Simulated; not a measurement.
A series of calculations on HF

### Relaxation

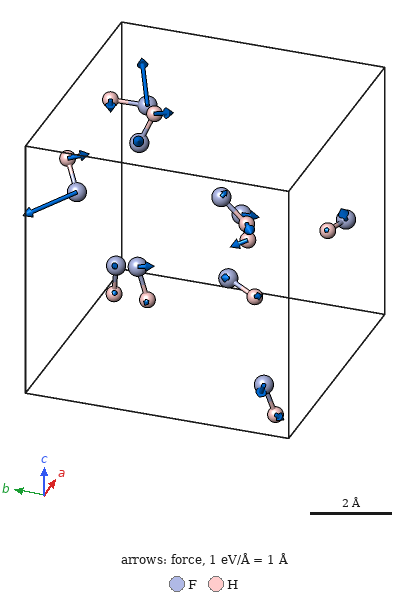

Starting geometry of an amorphous cell of composition HF with the computed forces as blue arrows. The picture is a ball-and-stick view of the cell of the calculation, seen from a free direction.

The cell holds 10 HF. The run prepares the start of a later molecular dynamics calculation, from a guessed geometry.

Method: DFT LDA, scalar-relativistic, plane waves, PAW.

Input
```yaml
accuracy: low
crystal:
  lattice:
    - [6.979532, 0.0, 0.0]
    - [0.0, 6.979532, 0.0]
    - [0.0, 0.0, 6.979532]
  atoms:
    - { symbol: F, position: [0.7062384, 0.4365741, 0.4718972] }
    - { symbol: H, position: [0.594574, 0.3720908, 0.4361683] }
    - { symbol: F, position: [0.5422225, 0.8536115, 0.2706488] }
    - { symbol: H, position: [0.5680147, 0.8708122, 0.1404855] }
    - { symbol: F, position: [0.0374301, 0.587122, 0.5683891] }
    - { symbol: H, position: [0.0409604, 0.5515158, 0.4394577] }
    - { symbol: F, position: [0.1313087, 0.1418708, 0.1253585] }
    - { symbol: H, position: [0.1559714, 0.1068301, -0.001399] }
    - { symbol: F, position: [0.9444679, 0.1267932, 0.3885076] }
    - { symbol: H, position: [0.8134895, 0.1482934, 0.405418] }
    - { symbol: F, position: [0.9848088, 0.5889701, 0.0459636] }
    - { symbol: H, position: [0.9320084, 0.4689357, 0.0193658] }
    - { symbol: F, position: [0.6859791, 0.8179514, 0.701746] }
    - { symbol: H, position: [0.6975757, 0.7643902, 0.8238128] }
    - { symbol: F, position: [0.9860725, 0.8965691, 0.6884243] }
    - { symbol: H, position: [0.9449351, 1.0221404, 0.7094755] }
    - { symbol: F, position: [0.3950001, 0.3999901, 0.7050209] }
    - { symbol: H, position: [0.4023877, 0.3062913, 0.6097868] }
    - { symbol: F, position: [0.4064331, 0.9531607, 0.6180673] }
    - { symbol: H, position: [0.4883164, 1.0182625, 0.7014967] }
basis:
  ecutwfc: 420.0
kpoints:
  mp_grid: { grid: [1, 1, 1] }
hamiltonian:
  xc: lda
scf:
  occupations: { method: fermi_dirac, width: 0.05 }
  lower_state_search: "off"
relax:
  f_tol: 0.3
  max_steps: 15
  adjacent_minimum: "off"
output:
  write_density: true
  write_potential: true
  elf: true
  volumetric_format: npy
```

Launched with:
```bash
dft run input.yaml --threads 1 --pin off --max-ram 3072MiB --backend cpu --events-out ev --progress --plain --runs-dir out
```

What follows when this structure is relaxed?

Answer. It isn't relaxed: the largest force vector, on F15, is 1.60 eV/Å. The final displacements have little in common with the starting forces (cosine between the two patterns 0.23). The atom that moves furthest is F7 (1.32 Å along [−1 1 −2]). By element the largest moves are F 1.32 Å, H 1.26 Å. The cell stays as it was. Near-neighbour distances that change, for instance: H18–F19 2.466 → 1.206 Å, H2–F17 2.345 → 1.164 Å, F9–H16 2.356 → 1.186 Å, F1–H10 2.196 → 1.267 Å. After 14 accepted moves (15 points after the start) the energy has fallen by 5.996 eV per cell of the calculation. The largest force component left free by the constraints goes from 1.4 to 0.29 eV/Å. 1 step only repeated the SCF at the same geometry. The forces were under the threshold at step 11 (counted from 0), but the run went on from there. Cost: 25 s on 1 thread of Arm Neoverse V1, with other jobs on the host, peak memory 0.34 GiB.

Limits of the set-up: the program's low-accuracy preset was used; the periodic images lie only 7.0 Å apart, so the values are limited by the cell's size.

### Dynamics

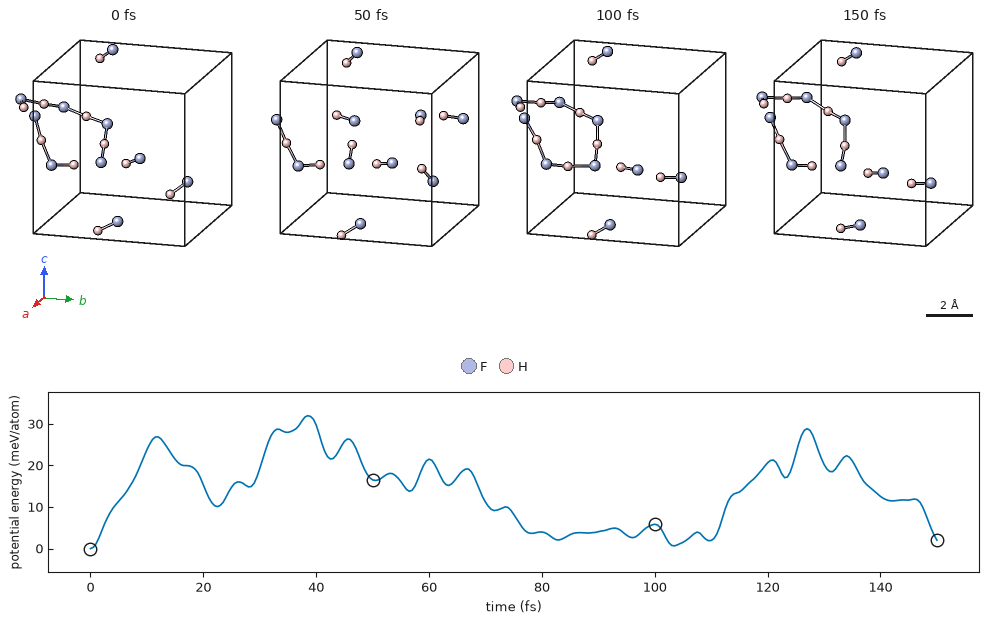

A Born-Oppenheimer molecular dynamics run of a periodic cell with 10 HF at 0.977 g/cm³, 150 fs long. Frames and the history of the run. Style: ball-and-stick. Shown: the simulation cell, slightly off an axis. Atoms that leave the cell re-enter on the other side.

Computed with DFT LDA, scalar-relativistic, plane waves, PAW. Set-up: plane-wave cutoff 420 eV; k-point mesh 1 × 1 × 1; Fermi-Dirac smearing 0.05 eV; low-accuracy preset; Langevin thermostat (NVT); set temperature 400 K; time step 0.5 fs; H given the mass 2.014 u; friction 0.02 per fs.

Input file:
```yaml
accuracy: low
crystal:
  lattice:
    - [6.979532, 0.0, 0.0]
    - [0.0, 6.979532, 0.0]
    - [0.0, 0.0, 6.979532]
  atoms:
    - { symbol: F, position: [0.76565807, 0.3722937, 0.43269878] }
    - { symbol: H, position: [0.63076327, 0.3518803, 0.51624028] }
    - { symbol: F, position: [0.61233018, 0.8954329, 0.30822022] }
    - { symbol: H, position: [0.66657568, 0.79721583, 0.23200091] }
    - { symbol: F, position: [-0.06096218, 0.68236555, 0.53057548] }
    - { symbol: H, position: [-0.11962948, 0.57238782, 0.47273774] }
    - { symbol: F, position: [0.065217, 0.23141946, -0.02813024] }
    - { symbol: H, position: [0.01197638, 0.13059857, -0.10851085] }
    - { symbol: F, position: [0.96218733, 0.10515018, 0.44522707] }
    - { symbol: H, position: [0.872439, 0.22553088, 0.43375414] }
    - { symbol: F, position: [0.88486736, 0.51806121, 0.08989024] }
    - { symbol: H, position: [0.95269677, 0.40876879, 0.03904596] }
    - { symbol: F, position: [0.65059287, 0.80672596, 0.76952908] }
    - { symbol: H, position: [0.78285873, 0.86639014, 0.75567666] }
    - { symbol: F, position: [0.93656382, 0.9872618, 0.75020109] }
    - { symbol: H, position: [0.95435891, 1.03569573, 0.60017706] }
    - { symbol: F, position: [0.49395945, 0.32847289, 0.60862107] }
    - { symbol: H, position: [0.45948109, 0.17978204, 0.63630921] }
    - { symbol: F, position: [0.41375176, 1.0169329, 0.67141787] }
    - { symbol: H, position: [0.52250849, 0.91980875, 0.71240964] }
basis:
  ecutwfc: 420.0
kpoints:
  mp_grid: { grid: [1, 1, 1] }
hamiltonian:
  xc: lda
scf:
  occupations: { method: fermi_dirac, width: 0.05 }
  lower_state_search: "off"
md:
  timestep: 0.5
  n_steps: 300
  ensemble: nvt_langevin
  temperature: 400.0
  initial_velocities: maxwell_boltzmann
  seed: 921895
  friction: 0.02
  masses: [{ species: H, mass: 2.014 }]
```

Command:
```bash
dft run input.yaml --threads 1 --pin off --max-ram 3072MiB --backend cpu --events-out ev --progress --plain --runs-dir out
```

### Describe the run.

Root-mean-square distances from the starting positions over the second half, with the common drift of all atoms taken out: H 0.41 Å, F 0.34 Å. The heavy atoms stay within a fraction of a molecule's size of their starting places; so short a run doesn't tell a liquid from a solid. Bond changes: one F–H bond breaks at about 128 fs. Over the second half the temperature averages 295 K (spread ±53 K). The potential energy still changes at the end, so equilibrium isn't shown. The potential energy in the second half lies on average 10.1 meV per atom above the first frame.

Limits of the set-up: the program's low-accuracy preset was used; masses were changed (H 2.014 u), which shifts the vibrations; the periodic images lie only 7.0 Å apart, so the values are limited by the cell's size.

Cost: 4.7 min on 1 thread of Arm Neoverse V1, with other jobs on the host, peak memory 0.34 GiB.

### Dynamics

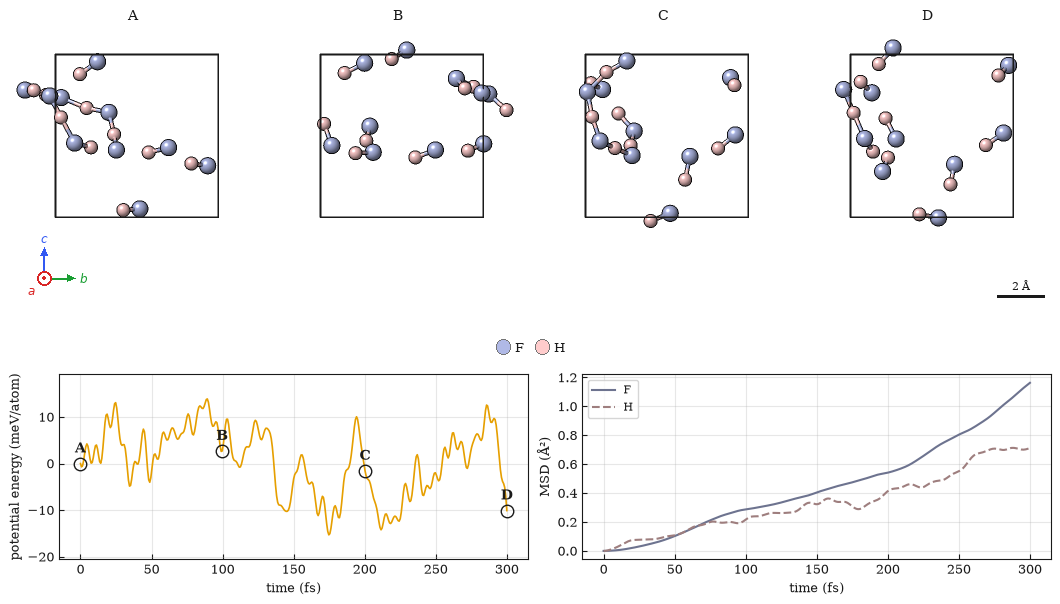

A Born-Oppenheimer molecular dynamics run of a periodic cell with 10 HF at 0.977 g/cm³, 300 fs long. It starts from the last geometry of an earlier run, with fresh velocities. Frames (A at 0 fs, B at 100 fs, C at 200 fs, D at 300 fs) and the history of the run. Style: ball-and-stick. Shown: the simulation cell, along the a axis. Atoms that leave the cell re-enter on the other side.

These are results of DFT LDA, scalar-relativistic, plane waves, PAW, not measurements. Settings: plane-wave cutoff 420 eV; k-point mesh 1 × 1 × 1; Fermi-Dirac smearing 0.05 eV; low-accuracy preset; constant energy (NVE); velocities drawn for 400 K; time step 0.75 fs; H given the mass 2.014 u.

What do the frames and curves show?

Answer. The mean temperature in the second half is 421 K (standard deviation 56 K). The potential energy in the second half lies on average 2.6 meV per atom below the first frame. In the second half of the run the atoms are, in the root-mean-square, this far from where they began (common drift taken out): F 0.84 Å, H 0.70 Å. The molecules turn and drift from their places. Bond changes: 7 F–H bonds break between 70 fs and 284 fs; 3 F–H bonds form between 164 fs and 193 fs. The total energy stays between −0.05 and 0.15 meV per atom of its start. A straight-line fit has a slope that amounts to −0.016 meV per atom over 300 fs (under 0.1 % of the mean kinetic energy), and the ripple about it is 0.6 % of the kinetic energy's fluctuation. With a drift under 2 % and a ripple under 7 %, the integration is accurate.

Limits of the set-up: the program's low-accuracy preset was used; masses were changed (H 2.014 u), which shifts the vibrations; the periodic images lie only 7.0 Å apart, so the values are limited by the cell's size.

Cost: 5.6 min on 1 thread of Arm Neoverse V1, on a shared host, peak memory 0.34 GiB.
